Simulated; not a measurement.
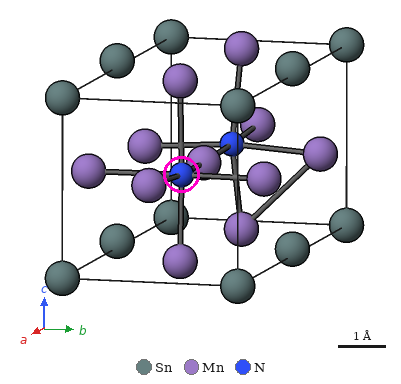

Structure drawing (ball-and-stick), viewed slightly off an axis. The box is the unit cell; atoms on or close to its faces, edges and corners are drawn wherever they repeat.

Edges and angles: a = 7.96 Å, b = 3.95 Å, c = 3.95 Å, α = 89.62°, β = 90.12°, γ = 90.33°.

### Work out the formula from the picture.

Mn3SnN. The cell holds 6 Mn, 2 Sn, 2 N, counting shared atoms by their share.

### Describe the circled atom and its bonds.

It is a nitrogen atom, bonded to six Mn in a distorted octahedral arrangement at about 1.9 to 2.1 Å.

### Which symmetric structure lies closest to this one?

It is a distorted form of a primitive cubic structure, space group Pm-3m (No. 221) within 0.45 Å: cubic antiperovskite.

Where the cell comes from: a known structure type with the cell strained and the atoms shaken on purpose. No relaxation was applied. An electronic-structure calculation with the program was run on it.

At this level of theory the cell isn't at rest (compressed, at 13 GPa and force components up to 2.0 eV/Å), so its distances can differ from those at equilibrium, the more so the softer the solid.

The run behind this (10 atoms in its input) took 4 min of wall time on 2 threads (processor not recorded). The program was a development build.
